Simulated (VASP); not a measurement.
```
Tl Cl
1.0
     0.00000   -3.21636   -3.21636
     0.00000    3.21636   -3.21636
     6.20049    0.00000    0.00000
Tl Cl
2 2
Direct
  0.50000 0.50000 0.50000
  0.00000 0.00000 0.00000
  0.50000 0.50000 0.00000
  0.00000 0.00000 0.50000
```

Space group I4/mmm; started from the rocksalt prototype, which need not be the ambient phase; changed on purpose from its base cell (uniaxial x strain -3.6%).

Theory: DFT, r2SCAN, plane waves, PAW (VASP).

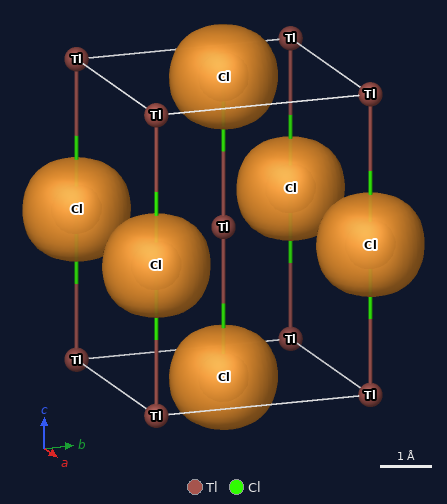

TlCl. Isosurface of the electron localisation function at 0.8 (orange), seen slightly off an axis. Core shells and regions of very low density are left out. Sticks mark near contacts.

In a PAW calculation such maps are meaningful between the atoms, not at the nuclei.

Question: Describe the localisation domains.

Answer: The ELF exceeds this value in two regions wrapped around Cl (the valence shell of each), counted in one cell of 4 atoms. Regions shared between cells count once. Profiles from the grid: Tl–Cl (3.10 Å): the ELF is about 0.10 at the midpoint: no localised pair shows between them.

The r2SCAN single point behind this (2 atoms in its input) took 4.2 min of wall time on one MPI rank of Intel Xeon Platinum 8488C. Command: `mpirun -np 1 vasp_std`. The host was shared with other jobs.
